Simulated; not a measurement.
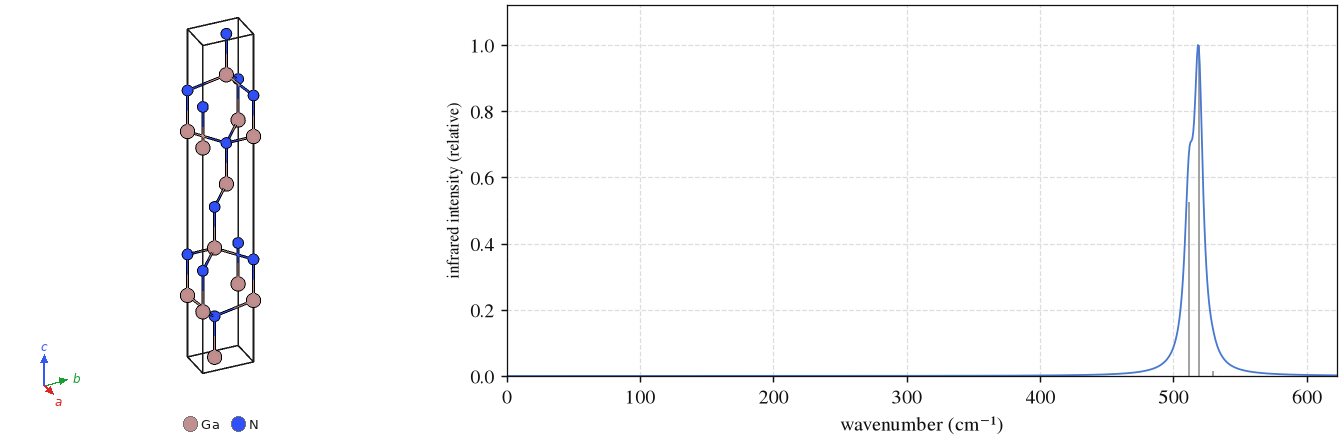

Plotted: infrared spectrum of the zone-centre phonons for GaN, space group P6_3mc (No. 186) (cell built by us, not taken from a database). Lines are broadened by Lorentzians of 8 cm⁻¹ full width; the spectrum is scaled to its strongest line. These are zero-field (TO) frequencies; inactive modes don't show. The conventional cell is drawn beside the plot.

Structure:
```xyz
12
Lattice="3.2168 0.0000 0.0000 -1.6084 2.7859 0.0000 0.0000 0.0000 15.7475" Properties=species:S:1:pos:R:3 pbc="T T T"
Ga    0.0000    0.0000    2.9531
Ga    0.0000    0.0000   10.8269
Ga    0.0000    1.8572    8.1999
Ga    1.6084    0.9286    0.3262
Ga    0.0000    1.8572   13.4481
Ga    1.6084    0.9286    5.5744
N     0.0000    0.0000    4.9234
N     0.0000    0.0000   12.7972
N     0.0000    1.8572   15.4201
N     1.6084    0.9286    7.5464
N     0.0000    1.8572   10.1716
N     1.6084    0.9286    2.2978
```

Method: infrared-active and silent optical phonons at the zone centre of an insulator with atoms at rest in the given cell, intensity summed over the level, zero macroscopic field, imaginary frequencies are negative; PAW. Level: PBE, no spin polarisation.

```csv
setting,value
wave cutoff,420 eV
k mesh,12×12×2
occupations,fixed
pressure,0 GPa
```

> Which are the strongest infrared lines?

The strongest infrared line is at 518.9 cm⁻¹, followed by 511.8 (53 % of it).

Keep in mind: response not fully shown to be converged on the k mesh.

Run time: the PBE phonon run behind this took 9.9 min (wall time) on 4 threads of Arm Neoverse V2, with a peak memory of 3.5 GiB. Launch command: `dft run input.yaml --threads 4 --pin off --max-ram 8192MiB --backend cpu --events-out ev --progress --plain --runs-dir out`. The host was shared with other jobs. The program was a development build.
